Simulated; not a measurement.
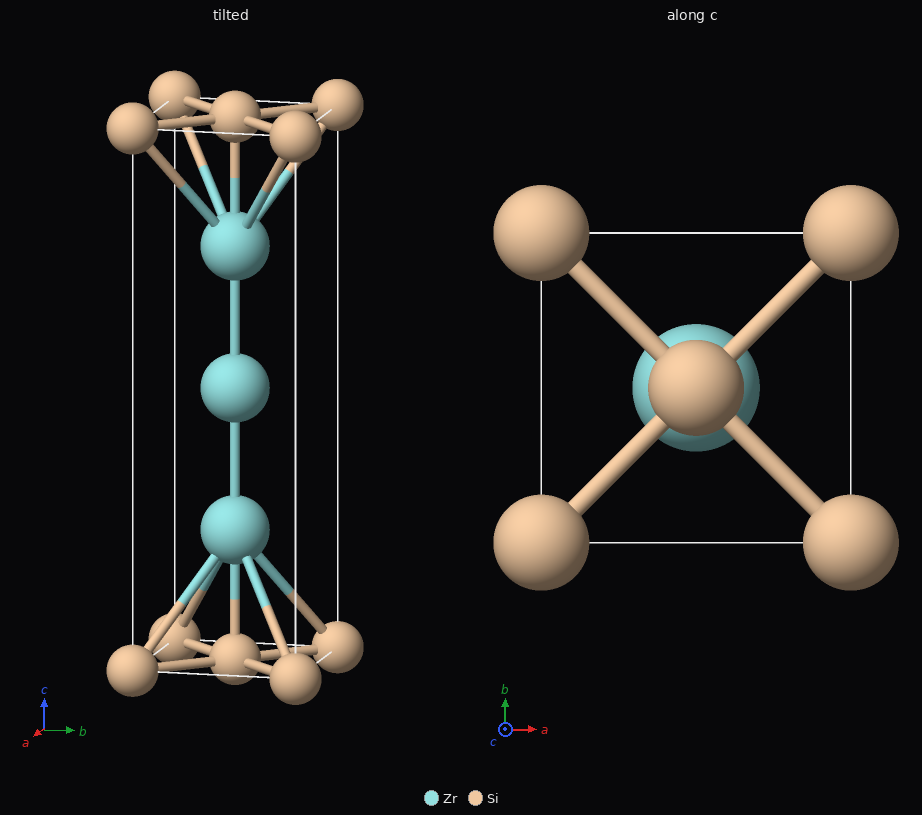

Shown here is a ball-and-stick view of the crystal, taken slightly off an axis and along the c axis. The conventional unit cell is drawn as a box. Cell: a = 3.28 Å, b = 3.28 Å, c = 10.77 Å, α = 90.00°, β = 90.00°, γ = 90.00°.

Starting structure: a random cell made by a generator, so it need not be a real form of the compound. Earlier steps of the study may have refined or changed the cell and positions. The program was used for an electronic-structure calculation on it.

Question: What structure is drawn here?

Answer: This is Zr3Si2. The structure has P4/mmm (No. 123) symmetry and a primitive tetragonal lattice. The cell has 5 atoms, namely 3 Zr, 2 Si. Si takes two kinds of site: 1c with four Si and two Zr in a distorted octahedral arrangement (about 2.3 Å to Si, 2.6 Å to Zr); 1a with eight Zr and four Si (about 3.5 Å to Zr, 2.3 Å to Si). Some metal-metal contacts may not be counted. The bonds build a three-dimensional framework.

All computed values are from the program, DFT PBE, scalar-relativistic, plane waves, PAW. Settings: plane waves up to 420 eV, 12×12×4 k-mesh, Gaussian smearing of 0.1 eV, no spin polarisation.

Question: Is it conducting or gapped at this level?

Answer: No gap: in this calculation bands cross the Fermi level.

Question: How are the electrons shared out in a Bader analysis?

Answer: Zr -0.04 to +0.39 e; Si -0.45 to -0.31 e.

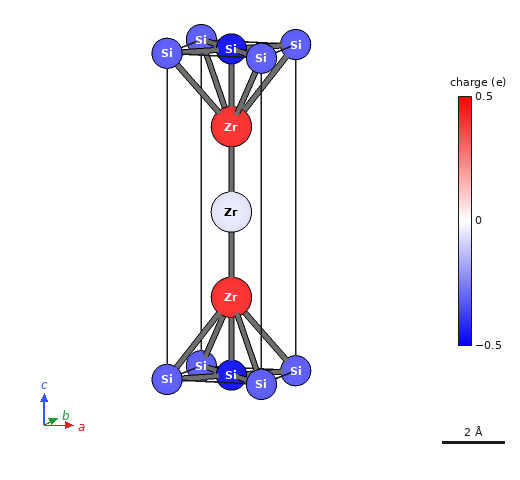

The atoms coloured by those charges. The run's cell of 5 atoms is drawn.

Question: Does the calculation find this structure at rest?

Answer: Yes. All forces vanish to within 0.01 eV/Å. The pressure is 0.0 GPa, close to zero.

Cost: the PBE single point behind this (5 atoms in its input) needed 87 s (wall time) on one thread of AMD EPYC 7R43 (Zen 3), with a peak memory of 0.65 GiB. The command was `dft run input.yaml --threads 1 --pin off --max-ram 2560MiB --backend cpu --events-out ev --progress --plain --runs-dir out`. The host was shared with other jobs. The program was a development build.
